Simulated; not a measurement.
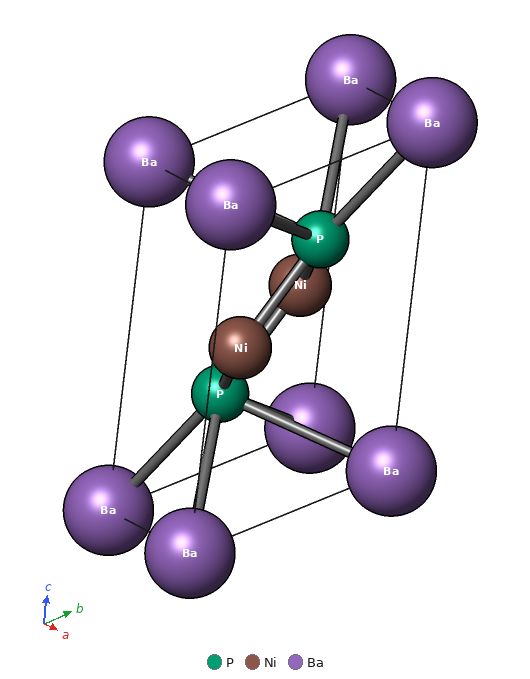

Structure drawing (ball-and-stick), viewed slightly off an axis. The box is the simulation cell; atoms on or close to its faces, edges and corners are drawn wherever they repeat.

```
CELL_PARAMETERS angstrom
0.00000 3.85420 0.00000
3.85420 0.00000 0.00000
1.92710 1.92710 -6.13977
ATOMIC_POSITIONS crystal
P 0.35230 0.35230 0.29540
P 0.64770 0.64770 0.70460
Ni 0.75000 0.25000 0.50000
Ni 0.25000 0.75000 0.50000
Ba 0.00000 0.00000 0.00000
```

Results below were computed with DFT, PAW plane waves, PBE+U; the settings were a basis cut at 420 eV, k-point mesh 7×7×7, tetrahedron occupations, U_eff = 3.38 eV on Ni d, no spin polarisation (a spin-restricted run, not always the ground state).

**What net charge does each kind of atom have (Bader)?**

Ba +1.25 e; Ni +0.05 e; P -0.68 e.

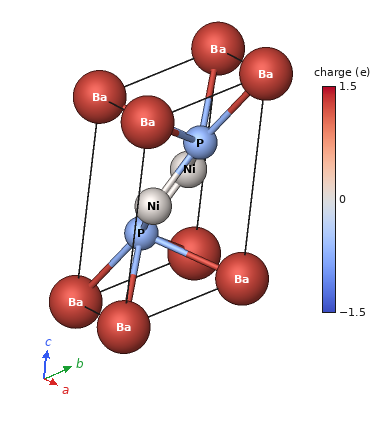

The atoms coloured by those charges.

About the cell: it is a generated cell, made by putting these elements into a known structure type (the compound may or may not exist in this form), and it is unrelaxed. It went into a calculation with the program.

The run behind this (5 atoms in its input) took 47 s on one thread (processor not recorded). The program was a development build.
